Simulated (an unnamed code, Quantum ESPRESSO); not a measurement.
# Ballistic transmission: Zn chain with a O atom on top of one atom, part 2 of 4

Wanted: the transmission near the Fermi level and the conductance of this junction: Zn chain with a O atom on top of one atom.

Quantum ESPRESSO 7.5; plane-wave DFT, PBE, GBRV ultrasoft pseudopotentials; cross-check by the unnamed code with PAW datasets.

So far. Step 2 (Self-consistent run): The run needed 21 iterations to bring the estimated error under 1e-07 Ry; the largest force on any atom, held or free, is 3.49 eV/Å.

## (3) Transmission with pwcond.x

Level of this step: transmission by pwcond, lead and junction from one cell; plane-wave DFT, PBE, GBRV ultrasoft pseudopotentials (Quantum ESPRESSO).

prefixt takes both regions from one run: the lead from 0 to bdl, the scattering region from bdl to bds (units of alat). ikind = 1 puts the same lead on both sides. The program's T_tot counts both spins in a run without spin; the tables below give T per spin.

The input, cond.in:

```
&inputcond
  outdir = './out'
  prefixt = 'scf'
  tran_file = 'cond.dat'
  bdl = 0.6933333333
  bds = 4.5066666667
  ikind = 1
  ewind = 4.0
  epsproj = 1e-05
  nz1 = 7
  energy0 = 2.0
  denergy = -0.1
/
1
  0.00000000 0.00000000 1.00000000
41
```

Run with:

```sh
OMP_NUM_THREADS=1 mpirun -n 4 pwcond.x -in cond.in > cond.out
```

Output:

```text
[banner, memory and clock lines left out]
Program PWCOND v.7.5 starts

          URL

     ./out/scf.save/

     IMPORTANT: XC functional enforced from input :
     Exchange-correlation= PBE
                           (   1   4   3   4   0   0   0)
     Any further DFT definition will be discarded
     Please, verify this is what you really want

     negative rho (up, down):  6.903E-05 0.000E+00
     Reading collected, re-writing distributed wavefunctions

===== INPUT FILE containing all the regions =====

     GEOMETRY:

     lattice parameter (alat)  =      14.1729  a.u.
     the volume                =   12830.2710 (a.u.)^3
     the cross section         =     200.8724 (a.u.)^2
     l of the unit cell        =       4.5067 (alat)
     number of atoms/cell      =           14
     number of atomic types    =            2

     crystal axes: (cart. coord. in units of alat)
               a(1) = (  1.0000  0.0000  0.0000 )
               a(2) = (  0.0000  1.0000  0.0000 )
               a(3) = (  0.0000  0.0000  4.5067 )

   Cartesian axes

     site n.     atom                  positions (alat units)
          1        Zn     tau(  1)=(  0.5000  0.5000  4.5067  )
          2        Zn     tau(  2)=(  0.5000  0.5000  0.3467  )
          3        Zn     tau(  3)=(  0.5000  0.5000  0.6933  )
          4        Zn     tau(  4)=(  0.5000  0.5000  1.0400  )
          5        Zn     tau(  5)=(  0.5000  0.5000  1.3867  )
          6        Zn     tau(  6)=(  0.5000  0.5000  1.7333  )
          7        Zn     tau(  7)=(  0.5000  0.5000  2.0800  )
          8        O      tau(  8)=(  0.7199  0.5000  2.0800  )
          9        Zn     tau(  9)=(  0.5000  0.5000  2.4267  )
         10        Zn     tau( 10)=(  0.5000  0.5000  2.7733  )
         11        Zn     tau( 11)=(  0.5000  0.5000  3.1200  )
         12        Zn     tau( 12)=(  0.5000  0.5000  3.4667  )
         13        Zn     tau( 13)=(  0.5000  0.5000  3.8133  )
         14        Zn     tau( 14)=(  0.5000  0.5000  4.1600  )

     nr1s                      =           54
     nr2s                      =           54
     nr3s                      =          240
     nr1sx                     =           54
     nr2sx                     =           54
     nr3sx                     =          240
     nr1                       =           60
     nr2                       =           60
     nr3                       =          270
     nr1x                      =           60
     nr2x                      =           60
     nr3x                      =          270

 _______________________________
  Radii of nonlocal spheres:

     type       ibeta     ang. mom.          radius (alat units)
       Zn         1         0                    0.1284
       Zn         2         0                    0.1284
       Zn         3         1                    0.1284
       Zn         4         1                    0.1284
       Zn         5         2                    0.1284
       Zn         6         2                    0.1284
       O          1         0                    0.0884
       O          2         0                    0.0884
       O          3         1                    0.0884
       O          4         1                    0.0884
       O          5         2                    0.0884
----- General information -----

--- T calc. with identical leads (ikind=1) ---

     nrx                       =           54
     nry                       =           54
     nz1                       =            7

     energy0               =         2.0E+00
     denergy               =        -1.0E-01
     nenergy               =         41
     ecut2d                =         3.4E+01
     ewind                 =         4.0E+00
     epsproj               =         1.0E-05

     number of k_|| points=    1
                       cryst. coord.
        k(    1) = (   0.0000000   0.0000000), wk =   1.0000000
----- Information about left/right lead -----

     nocros                   =           18
     noins                    =           18
     norb                     =           54
     norbf                    =          229
     nrz                      =           37

      iorb      type   ibeta   ang. mom.   m       position (alat)
        1        1       1        0        1   taunew(   1)=(  0.5000  0.5000  0.0000)
        2        1       2        0        1   taunew(   2)=(  0.5000  0.5000  0.0000)
        3        1       3        1        1   taunew(   3)=(  0.5000  0.5000  0.0000)
        4        1       3        1        2   taunew(   4)=(  0.5000  0.5000  0.0000)
        5        1       3        1        3   taunew(   5)=(  0.5000  0.5000  0.0000)
        6        1       4        1        1   taunew(   6)=(  0.5000  0.5000  0.0000)
        7        1       4        1        2   taunew(   7)=(  0.5000  0.5000  0.0000)
        8        1       4        1        3   taunew(   8)=(  0.5000  0.5000  0.0000)
        9        1       5        2        1   taunew(   9)=(  0.5000  0.5000  0.0000)
       10        1       5        2        2   taunew(  10)=(  0.5000  0.5000  0.0000)
       11        1       5        2        3   taunew(  11)=(  0.5000  0.5000  0.0000)
       12        1       5        2        4   taunew(  12)=(  0.5000  0.5000  0.0000)
       13        1       5        2        5   taunew(  13)=(  0.5000  0.5000  0.0000)
       14        1       6        2        1   taunew(  14)=(  0.5000  0.5000  0.0000)
       15        1       6        2        2   taunew(  15)=(  0.5000  0.5000  0.0000)
       16        1       6        2        3   taunew(  16)=(  0.5000  0.5000  0.0000)
       17        1       6        2        4   taunew(  17)=(  0.5000  0.5000  0.0000)
       18        1       6        2        5   taunew(  18)=(  0.5000  0.5000  0.0000)
       19        1       1        0        1   taunew(  19)=(  0.5000  0.5000  0.3467)
       20        1       2        0        1   taunew(  20)=(  0.5000  0.5000  0.3467)
       21        1       3        1        1   taunew(  21)=(  0.5000  0.5000  0.3467)
       22        1       3        1        2   taunew(  22)=(  0.5000  0.5000  0.3467)
       23        1       3        1        3   taunew(  23)=(  0.5000  0.5000  0.3467)
       24        1       4        1        1   taunew(  24)=(  0.5000  0.5000  0.3467)
       25        1       4        1        2   taunew(  25)=(  0.5000  0.5000  0.3467)
       26        1       4        1        3   taunew(  26)=(  0.5000  0.5000  0.3467)
       27        1       5        2        1   taunew(  27)=(  0.5000  0.5000  0.3467)
       28        1       5        2        2   taunew(  28)=(  0.5000  0.5000  0.3467)
[...]
ngper, shell number =          545          70
 ngper, n2d =          545         189
---  E-Ef =    2.0000000  k =    0.0000000   0.0000000
---  ie =          1  ik =          1
 Nchannels of the left tip =            4
 Right moving states:
   k1(2pi/a)   k2(2pi/a)   E-Ef (eV)
   0.1478325   0.0000053   2.0000000
   0.2304141   0.0000003   2.0000000
  -0.4345049   0.0000047   2.0000000
  -0.4345049   0.0000047   2.0000000
 Left moving states:
   k1(2pi/a)   k2(2pi/a)   E-Ef (eV)
  -0.1478325   0.0000053   2.0000000
  -0.2304141   0.0000003   2.0000000
   0.4345049   0.0000047   2.0000000
   0.4345049   0.0000047   2.0000000

 to transmit
 Band j to band i transmissions and reflections:
    j         i     |T_ij|^2    |R_ij|^2

    1 -->     1     0.73939     0.00394
    1 -->     2     0.00008     0.00010
    1 -->     3     0.06227     0.06575
    1 -->     4     0.06964     0.05884
   Total T_j, R_j =    0.87138  0.12862

    2 -->     1     0.00007     0.00010
    2 -->     2     0.00000     0.99971
    2 -->     3     0.00005     0.00001
    2 -->     4     0.00006     0.00001
   Total T_j, R_j =    0.00018  0.99982

    3 -->     1     0.06185     0.05881
    3 -->     2     0.00005     0.00001
    3 -->     3     0.02904     0.73880
    3 -->     4     0.00831     0.10313
   Total T_j, R_j =    0.09925  0.90075

    4 -->     1     0.06918     0.06578
    4 -->     2     0.00006     0.00001
    4 -->     3     0.00831     0.09224
    4 -->     4     0.02568     0.73874
   Total T_j, R_j =    0.10323  0.89677

E-Ef(ev), T(x2 spins) =    2.0000000   2.1480666
---  E-Ef =    1.9000000  k =    0.0000000   0.0000000
---  ie =          2  ik =          1
 Nchannels of the left tip =            4
 Right moving states:
   k1(2pi/a)   k2(2pi/a)   E-Ef (eV)
   0.1403205   0.0000054   1.9000000
   0.1862905   0.0000003   1.9000000
  -0.4500238   0.0000047   1.9000000
  -0.4500238   0.0000047   1.9000000
 Left moving states:
   k1(2pi/a)   k2(2pi/a)   E-Ef (eV)
  -0.1403204   0.0000054   1.9000000
  -0.1862906   0.0000003   1.9000000
   0.4500238   0.0000047   1.9000000
   0.4500238   0.0000047   1.9000000

 to transmit
 Band j to band i transmissions and reflections:
    j         i     |T_ij|^2    |R_ij|^2

    1 -->     1     0.74728     0.00527
    1 -->     2     0.00009     0.00006
    1 -->     3     0.05757     0.06600
    1 -->     4     0.06653     0.05721
   Total T_j, R_j =    0.87147  0.12853

    2 -->     1     0.00005     0.00006
    2 -->     2     0.00000     0.99982
    2 -->     3     0.00002     0.00001
    2 -->     4     0.00002     0.00001
   Total T_j, R_j =    0.00010  0.99990

    3 -->     1     0.05721     0.05716
    3 -->     2     0.00002     0.00001
    3 -->     3     0.02278     0.76320
    3 -->     4     0.00573     0.09390
   Total T_j, R_j =    0.08574  0.91426

    4 -->     1     0.06611     0.06605
    4 -->     2     0.00003     0.00001
    4 -->     3     0.00573     0.07933
    4 -->     4     0.01963     0.76311
   Total T_j, R_j =    0.09149  0.90851

E-Ef(ev), T(x2 spins) =    1.9000000   2.0976065
---  E-Ef =    1.8000000  k =    0.0000000   0.0000000
---  ie =          3  ik =          1
 Nchannels of the left tip =            4
 Right moving states:
   k1(2pi/a)   k2(2pi/a)   E-Ef (eV)
   0.1276995   0.0000004   1.8000000
   0.1327738   0.0000053   1.8000000
  -0.4659186   0.0000048   1.8000000
  -0.4659186   0.0000048   1.8000000
 Left moving states:
   k1(2pi/a)   k2(2pi/a)   E-Ef (eV)
  -0.1276989   0.0000004   1.8000000
  -0.1327744   0.0000053   1.8000000
   0.4659186   0.0000048   1.8000000
   0.4659186   0.0000048   1.8000000

 to transmit
 Band j to band i transmissions and reflections:
    j         i     |T_ij|^2    |R_ij|^2

    1 -->     1     0.00001     0.99337
    1 -->     2     0.00215     0.00363
    1 -->     3     0.00023     0.00018
    1 -->     4     0.00028     0.00015
   Total T_j, R_j =    0.00267  0.99733

    2 -->     1     0.00176     0.00352
    2 -->     2     0.75106     0.00713
    2 -->     3     0.05156     0.06695
    2 -->     4     0.06360     0.05442
   Total T_j, R_j =    0.86798  0.13202

    3 -->     1     0.00015     0.00015
    3 -->     2     0.05156     0.05434
    3 -->     3     0.01775     0.78175
    3 -->     4     0.00379     0.09050
   Total T_j, R_j =    0.07326  0.92674

    4 -->     1     0.00019     0.00019
    4 -->     2     0.06360     0.06703
    4 -->     3     0.00379     0.06903
    4 -->     4     0.01455     0.78162
   Total T_j, R_j =    0.08214  0.91786

E-Ef(ev), T(x2 spins) =    1.8000000   2.0520867
[... further energies and points left out ...]
---  E-Ef =   -1.8000000  k =    0.0000000   0.0000000
---  ie =         39  ik =          1
 Nchannels of the left tip =            1
 Right moving states:
   k1(2pi/a)   k2(2pi/a)   E-Ef (eV)
  -0.1742245   0.0000056  -1.8000000
 Left moving states:
   k1(2pi/a)   k2(2pi/a)   E-Ef (eV)
   0.1742245   0.0000056  -1.8000000

 to transmit
 Band j to band i transmissions and reflections:
    j         i     |T_ij|^2    |R_ij|^2

    1 -->     1     0.91740     0.08260
   Total T_j, R_j =    0.91740  0.08260

E-Ef(ev), T(x2 spins) =   -1.8000000   1.8347921
---  E-Ef =   -1.9000000  k =    0.0000000   0.0000000
---  ie =         40  ik =          1
 Nchannels of the left tip =            1
 Right moving states:
   k1(2pi/a)   k2(2pi/a)   E-Ef (eV)
  -0.1846604   0.0000056  -1.9000000
 Left moving states:
   k1(2pi/a)   k2(2pi/a)   E-Ef (eV)
   0.1846604   0.0000056  -1.9000000

 to transmit
 Band j to band i transmissions and reflections:
    j         i     |T_ij|^2    |R_ij|^2

    1 -->     1     0.94208     0.05792
   Total T_j, R_j =    0.94208  0.05792

E-Ef(ev), T(x2 spins) =   -1.9000000   1.8841637
---  E-Ef =   -2.0000000  k =    0.0000000   0.0000000
---  ie =         41  ik =          1
 Nchannels of the left tip =            1
 Right moving states:
   k1(2pi/a)   k2(2pi/a)   E-Ef (eV)
  -0.1952360   0.0000056  -2.0000000
 Left moving states:
   k1(2pi/a)   k2(2pi/a)   E-Ef (eV)
   0.1952360   0.0000056  -2.0000000

 to transmit
 Band j to band i transmissions and reflections:
    j         i     |T_ij|^2    |R_ij|^2

    1 -->     1     0.95974     0.04026
   Total T_j, R_j =    0.95974  0.04026

E-Ef(ev), T(x2 spins) =   -2.0000000   1.9194709
   T_tot     2.00000      0.21481E+01
   T_tot     1.90000      0.20976E+01
   T_tot     1.80000      0.20521E+01
   T_tot     1.70000      0.20099E+01
   T_tot     1.60000      0.19594E+01
   T_tot     1.50000      0.19305E+01
   T_tot     1.40000      0.18882E+01
   T_tot     1.30000      0.18417E+01
   T_tot     1.20000      0.17883E+01
   T_tot     1.10000      0.17250E+01
   T_tot     1.00000      0.16482E+01
   T_tot     0.90000      0.15534E+01
   T_tot     0.80000      0.14342E+01
   T_tot     0.70000      0.12815E+01
   T_tot     0.60000      0.10788E+01
   T_tot     0.50000      0.79004E+00
   T_tot     0.40000      0.30054E+00
   T_tot     0.30000      0.10883E-02
   T_tot     0.20000      0.11873E-01
   T_tot     0.10000      0.52802E-04
   T_tot    -0.00000      0.00000E+00
   T_tot    -0.10000      0.00000E+00
   T_tot    -0.20000      0.32965E+00
   T_tot    -0.30000      0.44394E+00
   T_tot    -0.40000      0.42564E+00
   T_tot    -0.50000      0.40630E+00
   T_tot    -0.60000      0.40761E+00
   T_tot    -0.70000      0.43657E+00
   T_tot    -0.80000      0.49750E+00
   T_tot    -0.90000      0.59344E+00
   T_tot    -1.00000      0.72448E+00
   T_tot    -1.10000      0.88526E+00
   T_tot    -1.20000      0.10641E+01
   T_tot    -1.30000      0.12452E+01
   T_tot    -1.40000      0.14135E+01
   T_tot    -1.50000      0.15586E+01
   T_tot    -1.60000      0.16761E+01
   T_tot    -1.70000      0.17670E+01
   T_tot    -1.80000      0.18348E+01
   T_tot    -1.90000      0.18842E+01
   T_tot    -2.00000      0.19195E+01

Note: The following floating-point exceptions are signalling: IEEE_UNDERFLOW_FLAG
Note: The following floating-point exceptions are signalling: IEEE_UNDERFLOW_FLAG
Note: The following floating-point exceptions are signalling: IEEE_UNDERFLOW_FLAG
Note: The following floating-point exceptions are signalling: IEEE_UNDERFLOW_FLAG
```

Read from the output:

| Property | Result |
| --- | --- |
| lead channels at the Fermi level, one spin | 0 |
| transmission at the Fermi level, one spin | 0 |
| conductance | 0 G₀ |

Per spin. Open channels against energy, zero at the Fermi level:

```csv
energy (eV),open channels
-2.00,1
-1.80,1
-1.50,1
-1.30,1
-1.10,1
-0.80,1
-0.60,1
-0.40,1
-0.10,0
0.00,0
0.10,2
0.40,3
0.60,3
0.80,3
1.10,3
1.30,3
1.50,3
1.80,4
2.00,4
```

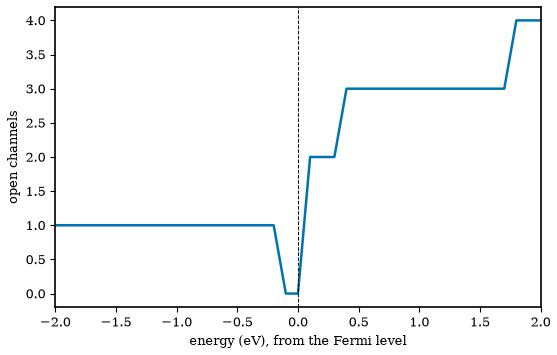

Open channels, plotted against energy.

Per spin. Table of transmission by energy, zero at the Fermi level:

```csv
energy (eV),transmission
-2.00,0.960
-1.70,0.883
-1.40,0.707
-1.10,0.443
-0.80,0.249
-0.50,0.203
-0.20,0.165
0.00,0
0.20,0.00594
0.50,0.395
0.80,0.717
1.10,0.862
1.40,0.944
1.70,1.00
2.00,1.07
```

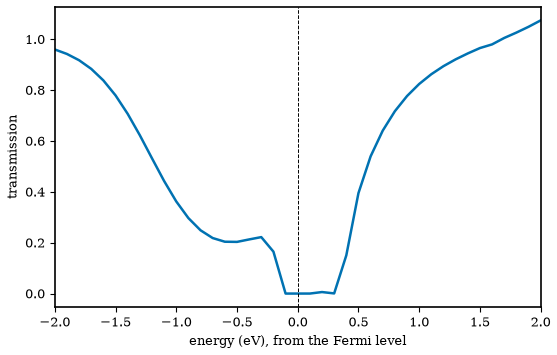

Transmission against energy.

At no point does T exceed the number of channels.

(Part 2 of 4 ends here.)

[Logs are printed without paths, hosts, clocks, repeated set-up lines and the standing remarks that a program may print on its own settings, such as how far it seeks lower states.]

[Hosts, paths, dates, database ids (printed as entryN), source tags and the programs' standing remarks are cut or masked in the printed files.]

[Maps of the electrostatic potential energy from the unnamed code leave out the sawtooth potential of an applied field or a dipole correction, so their vacuum need not be flat; planar profiles and work functions include it.]
